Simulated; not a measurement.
System: zincblende LiCl, space group F-43m (No. 216), 2 atoms in the primitive cell, relaxed with r2SCAN; unstrained, cubic a = 5.466 Å. The cell is strained along z with the other two lengths held; symmetry fixes the atoms. Points keep the names of the unstrained cell; those that the strain makes unlike carry their directions on the cubic axes x, y, z. Method: PBE, built-in PAW set, no spin polarisation, no spin-orbit coupling, 8×8×8 k mesh, 420 eV cutoff.

At 0 % the lowest conduction levels at the points plotted lie 6.05 eV (Γ), 6.63 eV (X [001]) and 6.63 eV (X [100]/[010]) above the valence top at Γ.

How does each level move from −4.56 % to +5.11 %?

Γ falls by 0.32 eV, X [001] rises by 0.19 eV and X [100]/[010] stays within 0.05 eV. Unstrained, the X points are equivalent. At +5.11 % the lowest conduction level is 6.60 eV at X [100]/[010] and 6.68 eV at X [001] above the valence top, a splitting of 0.08 eV, or 16 meV for each 1 % of strain on average. The lowest is the one at Γ, over the whole range, so among these points the gap stays direct.

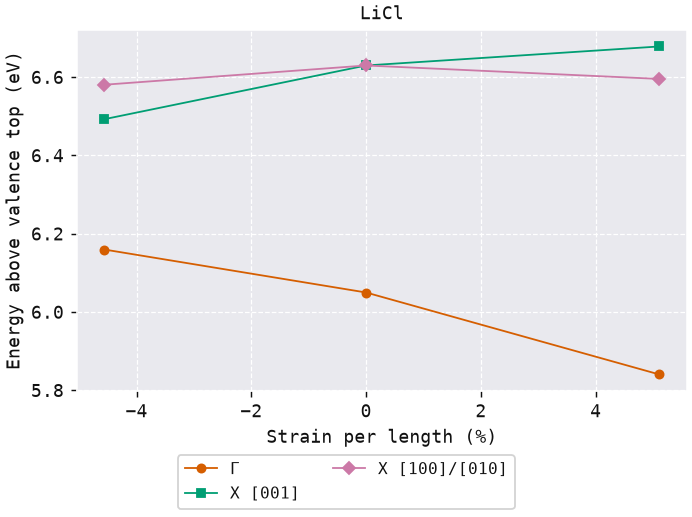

Lowest conduction level at each named k point, counted from the valence-band top at Γ.

| strain | Γ (eV) | X [001] (eV) | X [100]/[010] (eV) |
| --- | --- | --- | --- |
| −4.56 % | 6.16 | 6.49 | 6.58 |
| 0 % | 6.05 | 6.63 | 6.63 |
| +5.11 % | 5.84 | 6.68 | 6.60 |

The strain splits the threefold valence top at Γ, and levels count from its highest part. LDA, GGA and most meta-GGA functionals understate gaps. The usual form of LiCl is rocksalt.

Run times: 3 timed runs behind this (PBE single point; inputs of 2 atoms) took 0.46 to 1.8 s of wall time each, on 2 to 4 threads of Arm Neoverse N1 (where recorded). Launch command of the longest: `dft run input.yaml --threads 2 --pin off --max-ram 2211MiB --backend cpu --events-out ev --progress --plain --runs-dir out`. Some hosts were shared, so the times are rough. The program was a development build.
